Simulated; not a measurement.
# Pd(111) with 4 layers of random Pd-Rh, 2x2: scattering by chemical disorder

How strongly does chemical disorder scatter in Pd(111) with 4 layers of random Pd-Rh, 2x2?

Method: plane-wave DFT, PBE, PAW files; ballistic transport by layer matching (Landauer), zero bias; PAW set soft_1.

## 1. Starting point

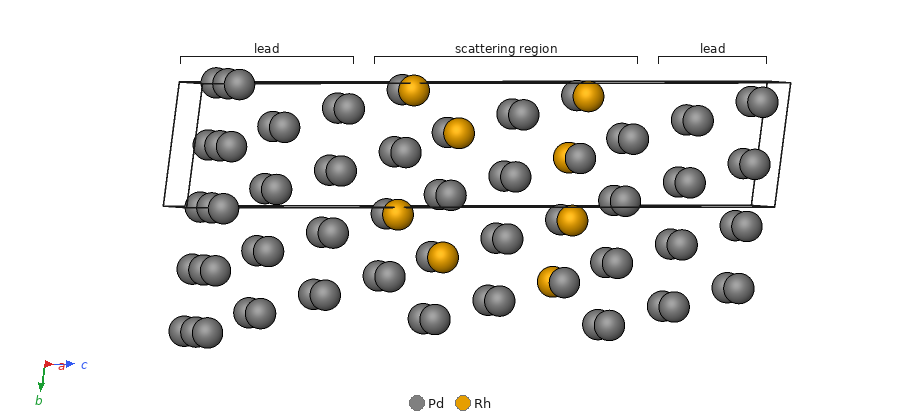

The cell as given, from the side, with the c axis across the page (palladium grey, rhodium orange). 1×2×1 cells are drawn. Some periodic images of atoms are drawn too.

The cell holds 40 atoms: 36 Pd and 4 Rh. Its edges and angles: a = 5.501 Å, b = 5.501 Å, c = 22.514 Å, α = 93.5°, β = 86.5°, γ = 120.0°. It derives from Pd. Regions: lead, 24 atoms (24 Pd); scattering region, 16 atoms (4 Rh and 12 Pd). The structure is stacked along c, and the current runs across the ab planes.

## 2. With 4 alloy layers

In 4 layers a share of 0.25 of the sites is given to Rh at random. The layers about the cell's end stay perfect and serve as the lead. Disorder leaves little or no symmetry, which makes such runs dear. Energies from -0.05 to 0.05 eV in steps of 0.05 eV are too few for the program's thermal sum, so it prints no conductance; for a metal the transmission near the Fermi level serves, at a fraction of the cost.

File input.yaml:

```yaml
crystal:
  lattice:
    - [5.5010079149, 0.0, 0.0]
    - [-2.7505039575, 4.7640126007, 0.0]
    - [1.3752519787, -0.7940021001, 22.4577707709]
  atoms:
    - { symbol: Pd, position: [0.9916666667, 0.0083333333, 0.05] }
    - { symbol: Pd, position: [0.9916666667, 0.5083333333, 0.05] }
    - { symbol: Pd, position: [0.4916666667, 0.0083333333, 0.05] }
    - { symbol: Pd, position: [0.4916666667, 0.5083333333, 0.05] }
    - { symbol: Pd, position: [0.1416666667, 0.3583333333, 0.15] }
    - { symbol: Pd, position: [0.1416666667, 0.8583333333, 0.15] }
    - { symbol: Pd, position: [0.6416666667, 0.3583333333, 0.15] }
    - { symbol: Pd, position: [0.6416666667, 0.8583333333, 0.15] }
    - { symbol: Pd, position: [0.2916666667, 0.2083333333, 0.25] }
    - { symbol: Pd, position: [0.2916666667, 0.7083333333, 0.25] }
    - { symbol: Pd, position: [0.7916666667, 0.2083333333, 0.25] }
    - { symbol: Pd, position: [0.7916666667, 0.7083333333, 0.25] }
    - { symbol: Rh, position: [0.9416666667, 0.0583333333, 0.35] }
    - { symbol: Pd, position: [0.9416666667, 0.5583333333, 0.35] }
    - { symbol: Pd, position: [0.4416666667, 0.0583333333, 0.35] }
    - { symbol: Pd, position: [0.4416666667, 0.5583333333, 0.35] }
    - { symbol: Pd, position: [0.0916666667, 0.4083333333, 0.45] }
    - { symbol: Pd, position: [0.0916666667, 0.9083333333, 0.45] }
    - { symbol: Rh, position: [0.5916666667, 0.4083333333, 0.45] }
    - { symbol: Pd, position: [0.5916666667, 0.9083333333, 0.45] }
    - { symbol: Pd, position: [0.2416666667, 0.2583333333, 0.55] }
    - { symbol: Pd, position: [0.2416666667, 0.7583333333, 0.55] }
    - { symbol: Pd, position: [0.7416666667, 0.2583333333, 0.55] }
    - { symbol: Pd, position: [0.7416666667, 0.7583333333, 0.55] }
    - { symbol: Rh, position: [0.8916666667, 0.1083333333, 0.65] }
    - { symbol: Pd, position: [0.8916666667, 0.6083333333, 0.65] }
    - { symbol: Pd, position: [0.3916666667, 0.1083333333, 0.65] }
    - { symbol: Rh, position: [0.3916666667, 0.6083333333, 0.65] }
    - { symbol: Pd, position: [0.0416666667, 0.4583333333, 0.75] }
    - { symbol: Pd, position: [0.0416666667, 0.9583333333, 0.75] }
    - { symbol: Pd, position: [0.5416666667, 0.4583333333, 0.75] }
    - { symbol: Pd, position: [0.5416666667, 0.9583333333, 0.75] }
    - { symbol: Pd, position: [0.1916666667, 0.3083333333, 0.85] }
    - { symbol: Pd, position: [0.1916666667, 0.8083333333, 0.85] }
    - { symbol: Pd, position: [0.6916666667, 0.3083333333, 0.85] }
    - { symbol: Pd, position: [0.6916666667, 0.8083333333, 0.85] }
    - { symbol: Pd, position: [0.8416666667, 0.1583333333, 0.95] }
    - { symbol: Pd, position: [0.8416666667, 0.6583333333, 0.95] }
    - { symbol: Pd, position: [0.3416666667, 0.1583333333, 0.95] }
    - { symbol: Pd, position: [0.3416666667, 0.6583333333, 0.95] }
kpoints:
  mp_grid: { grid: [5, 5, 1] }
hamiltonian:
  xc: pbe
  pseudopotentials: { kind: paw, paw: { folder: soft_1 } }
scf:
  occupations: { method: fermi_dirac, width: 0.1 }
output:
  transmission:
    leads: [[0, 4]]
    kmesh: [10, 10]
    e_range: [-0.05, 0.05]
    de: 0.05
  write_potential: true
  write_density: true
  volumetric_format: npy
```

Run with:

```bash
$ dft run input.yaml --threads 4 --pin off --max-ram 15360MiB --backend cpu --events-out ev --progress --plain --runs-dir out
```

Numbers of over 12 decimals in the logs are rounded to 6 here.

Output:

```text
Engine: dft, aarch64-unknown-linux-gnu
Pseudopotentials: kind: paw
Pseudopotential: Pd, paw, valence charge 18, recommended cutoff 420 eV (normal), soft_1/Pd.paw
Pseudopotential: Rh, paw, valence charge 17, recommended cutoff 420 eV (normal), soft_1/Rh.paw
Functional definition: PBE
  parameter kappa = 0.804
  parameter beta = 0.066725
  exchange = pbe_x(kappa = kappa, mu = beta*pi^2/3)
  correlation = pbe_c(beta = beta)
Crystal: 40 atoms, lattice volume = 588.548 Å³
Basis set: ecut = 420 eV, 11489 PW (Γ)
Bands: 430, of which v1, the nominal top of the filled ones, is band 358 counted from 1 (357 counted from 0)
Symmetry: 2 space group operations
Space group: Cm (ITA 8), of the structure as read, at distance tolerance 8.4e-5 Å
k-points: 9 of 25 (time reversal used)
Non-local potential: Pd, projectors of the file, l = 0: 2, l = 1: 2, l = 2: 2, l = 3: 1
Non-local potential: Rh, projectors of the file, l = 0: 3, l = 1: 2, l = 2: 2, l = 3: 1
PAW form: soft (Blöchl's): semilocal exchange-correlation on the pseudo side does not see the compensation charge
PAW one-centre angular grid: Pd, 590 points (default); XC on 64 Gauss nodes
PAW one-centre angular grid: Rh, 590 points (default); XC on 64 Gauss nodes
Initial density: superposition of atomic densities (chi_scale 0.1, normalization cell, long waves kept (reshape's long-wave potential 0.89 eV rms))
Initial wavefunctions: pseudopotential atomic-orbital guess
Functional: x = pbe(κ = 0.804, μ = 0.219515), c = pbe(β = 0.066725)
SCF iter   1: F=—  HF=-276690.256056 eV  |F-HF|=—  |Δ(HF+E_count)|=         —  Δρ=2.03e-1  dr2=1.97e3  ethr=3.10e-3  ⟨swp⟩=5.0  Hψ=12503  notcnv=0  defer=72
preconditioner: auto → Kerker (q_TF=auto, 2.819 Å⁻¹)  [metal: Δε(μ)=0.007 eV  Ē_g=8.154 eV  σ=0.100 eV  W_gap=0.02  n_scr=240 (ndim 8)  ℏωp=30.5 eV  f_vac=0.000  D(μ)=41.04/eV (n_scr^D=444)]
SCF iter   2: F=—  HF=-276648.600584 eV  |F-HF|=—  |Δ(HF+E_count)|=    4.17e1  Δρ=9.23e-2  dr2=6.04e2  ethr=3.10e-3  ⟨swp⟩=2.3  Hψ=7054  notcnv=0  defer=331
SCF iter   3: F=—  HF=-276637.175322 eV  |F-HF|=—  |Δ(HF+E_count)|=    1.14e1  Δρ=3.79e-2  dr2=3.40e1  ethr=3.10e-3  ⟨swp⟩=2.1  Hψ=6453  notcnv=0  defer=348
SCF iter   4: F=—  HF=-276636.499719 eV  |F-HF|=—  |Δ(HF+E_count)|=   6.76e-1  Δρ=1.20e-2  dr2=1.97e1  ethr=3.10e-3  ⟨swp⟩=2.0  Hψ=4590  notcnv=0  defer=370
SCF iter   5: F=—  HF=-276636.426776 eV  |F-HF|=—  |Δ(HF+E_count)|=   7.29e-2  Δρ=4.74e-3  dr2=3.92e0  ethr=2.76e-3  ⟨swp⟩=1.0  Hψ=3497  notcnv=0  defer=371
SCF iter   6: F=—  HF=-276636.410554 eV  |F-HF|=—  |Δ(HF+E_count)|=   1.62e-2  Δρ=1.96e-3  dr2=6.05e-1  ethr=5.47e-4  ⟨swp⟩=1.0  Hψ=3497  notcnv=0  defer=373
SCF iter   7: F=—  HF=-276636.407930 eV  |F-HF|=—  |Δ(HF+E_count)|=   2.62e-3  Δρ=4.32e-4  dr2=1.84e-2  ethr=8.45e-5  ⟨swp⟩=1.0  Hψ=3497  notcnv=0  defer=373
SCF iter   8: F=—  HF=-276636.407834 eV  |F-HF|=—  |Δ(HF+E_count)|=   9.67e-5  Δρ=1.08e-4  dr2=3.62e-4  ethr=2.57e-6  ⟨swp⟩=1.0  Hψ=3497  notcnv=0  defer=373
SCF iter   9: F=—  HF=-276636.407839 eV  |F-HF|=—  |Δ(HF+E_count)|=   5.62e-6  Δρ=3.29e-5  dr2=6.60e-5  ethr=5.05e-8  ⟨swp⟩=1.0  Hψ=3497  notcnv=0  defer=373
SCF iter  10: F=—  HF=-276636.408440 eV  |F-HF|=—  |Δ(HF+E_count)|=   6.01e-4  Δρ=9.25e-6  dr2=1.68e-6  ethr=9.22e-9  ⟨swp⟩=1.0  Hψ=3870  notcnv=0  defer=373
SCF iter  11: F=—  HF=-276636.408440 eV  |F-HF|=—  |Δ(HF+E_count)|=   3.86e-8  Δρ=3.61e-6  dr2=6.60e-7  ethr=2.34e-10  ⟨swp⟩=1.0  Hψ=3497  notcnv=0  defer=373
SCF iter  12: F=-276636.408440 eV  HF=-276636.408440 eV  |F-HF|=8.27e-8  |Δ(HF+E_count)|=   8.73e-9  Δρ=1.16e-6  dr2=8.50e-8  ethr=1.40e-11  ⟨swp⟩=7.4  Hψ=12163  notcnv=0
SCF 1 converged in 12 iterations: F = -276636.408440 eV  dr2 = 8.50e-8
  greatest PAW one-centre occupation: 1.000 electrons in one spin orbital (limit 2), on the Rh atom at site 24 (counted from 0), in its partial waves of l = 0
transmission: 112 of 1085 steps passed
transmission: 220 of 1085 steps passed
[...]
transmission: 1085 of 1085 steps passed
SCF converged after 12 iterations
Free energy (F): -276636.408440 eV
Harris-Foulkes:  -276636.408440 eV  (|F-HF|=8.27e-8)
Internal energy: -276634.026840 eV  (E = F + TS)
E sigma→0 (E₀):  -276635.217640 eV
Entropy (-TS):   -2.381600 eV (-59.540 meV/atom)
Fermi energy:    19.834597 eV
--- Per-component energies (eV) ---
  E_band       = -5440.347086
  E_kinetic    = 18297.007136
  E_local      = -72200.574674  (includes V_loc(G=0)·N_el)
  E_nonlocal   = 14536.160891
  E_hartree    = 28877.830699
  E_xc         = -5797.850356
  E_vxc        = -7325.212851  (∫ρ·V_xc dr)
  E_paw        = -151598.494534  (= ΣΔE_a)
  E_vpaw       = -16503.397282  (= ΣTr[D̂ρ^β])
  E_aug_tail   = 0.009798  (compensation charges beyond the density's cutoff)
  E_ewald      = -108748.115798
  E_smearing   = -2.381600  (= −TS)
  E_closure    = -0.000000  (closes the sum)
  Σ components = -276636.408440   (vs F -276636.408440, Δ=0.00e0)
--- Band table (eV; the first three rows and the last of 9) ---
  k-point 0: bands = [... 354 lower, 19.9382, 19.9541, 19.9804, 19.9993, 20.0238, 20.0408, 20.0585, 20.0664, ... 68 higher]
  k-point 1: bands = [... 354 lower, 19.8153, 19.8377, 19.8610, 19.8754, 19.8921, 19.9168, 19.9324, 19.9684, ... 68 higher]
  k-point 2: bands = [... 354 lower, 19.7139, 19.7448, 19.7771, 19.7868, 19.8323, 19.8511, 19.8861, 19.9132, ... 68 higher]
  k-point 8: bands = [... 354 lower, 19.7387, 19.7439, 19.7689, 19.7838, 19.8204, 19.8446, 19.8744, 19.9045, ... 68 higher]
--- Transmission ---
  basis      : 235 plane waves across, 35 finite elements along
  points     : 31, standing for a mesh of 10 x 10
  energies   : 3 from -0.050000 to 0.050000 eV about the Fermi level, 0.050000 eV apart; the leads are filled to 0.000000 eV, and channels, transmission and decay are at 0.000000 eV
  crystal 0  : Pd4, at the sites [0, 4], period 2.2458 Å, over 13.47 Å; its Hamiltonian steps by up to 18.6 meV
    offset         : up to 0.0000 Å between an atom of the period and one for which it stands
    channels       : 5.470000e0 a spin
    conductance    : none, the energies end too early or step too widely for 300 K: set another output.transmission.e_range or a lower de, or, where they end at an eighth of basis.ecutwfc, a higher one
  junction   : crystal 0 to crystal 0, 0.70 to 20.91 Å
    transmission   : 3.142322e0 a spin
    conductance    : none, the energies end too early or step too widely for 300 K: set another output.transmission.e_range or a lower de, or, where they end at an eighth of basis.ecutwfc, a higher one
```

Run time: 5.6 min. Hardware: 4 threads of Arm Neoverse V1, shared host; peak memory 5 GiB.

Numbers from this step:

```yaml
free_energy: -276636.4084 eV
energy_at_zero_smearing: -276635.2176 eV
fermi_energy: 19.83 eV
cell_area: 26.21 Å²
transmission_per_spin_nearest_the_fermi_level: 3.142
open_channels_per_spin_nearest_the_fermi_level: 5.47
step_of_the_lead_s_potential: 18.6 meV
```

Per spin. Table of transmission, zone mean by energy, zero at the Fermi level:

| energy (eV) | transmission, zone mean |
| --- | --- |
| -0.0500 | 3.62 |
| 0.0000 | 3.14 |
| 0.0500 | 2.80 |

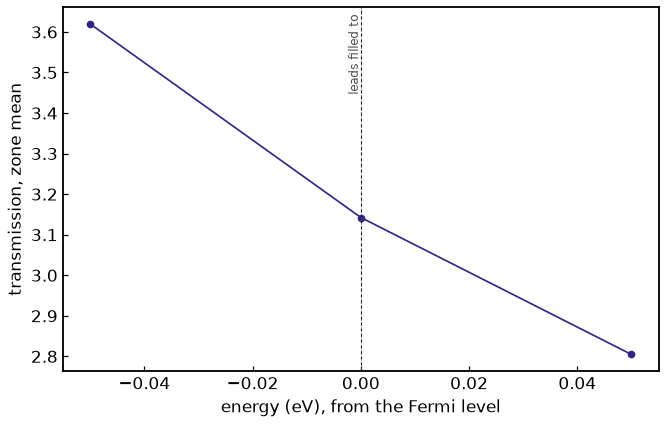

Transmission, zone mean, plotted against energy.

Per spin. Table of open channels, zone mean, lead by energy, zero at the Fermi level:

| energy (eV) | open channels, zone mean, lead |
| --- | --- |
| -0.0500 | 6.43 |
| 0.0000 | 5.47 |
| 0.0500 | 4.51 |

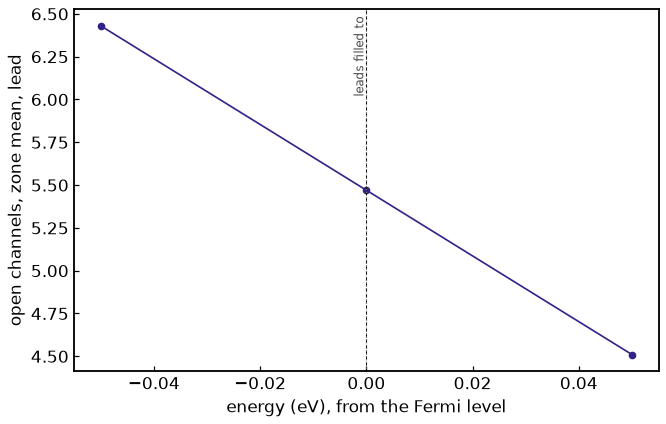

Open channels, zone mean, lead against energy.

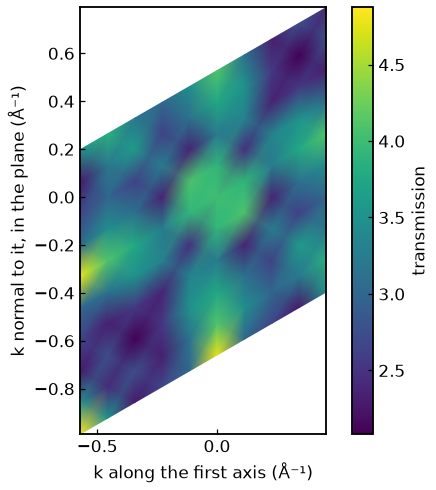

Transmission over k1 and k2. At 0.0000 eV from the Fermi level.

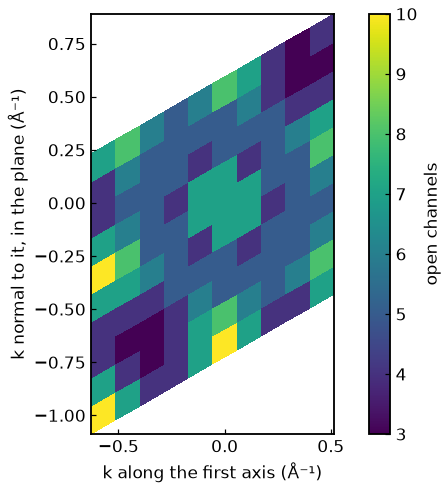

Open channels over k1 and k2. At 0.0000 eV from the Fermi level.

Over the solved energies the transmission per spin lies between 2.80 and 3.62, out of 5.47 channels of the lead on average (up to 6.43).

(Part 1 of 2 ends here.)

[Logs are printed without paths, hosts, clocks, repeated set-up lines and the standing remarks that a program may print on its own settings, such as how far it seeks lower states.]

[Hosts, paths, dates, database ids (printed as entryN), source tags and the programs' standing remarks are cut or masked in the printed files.]
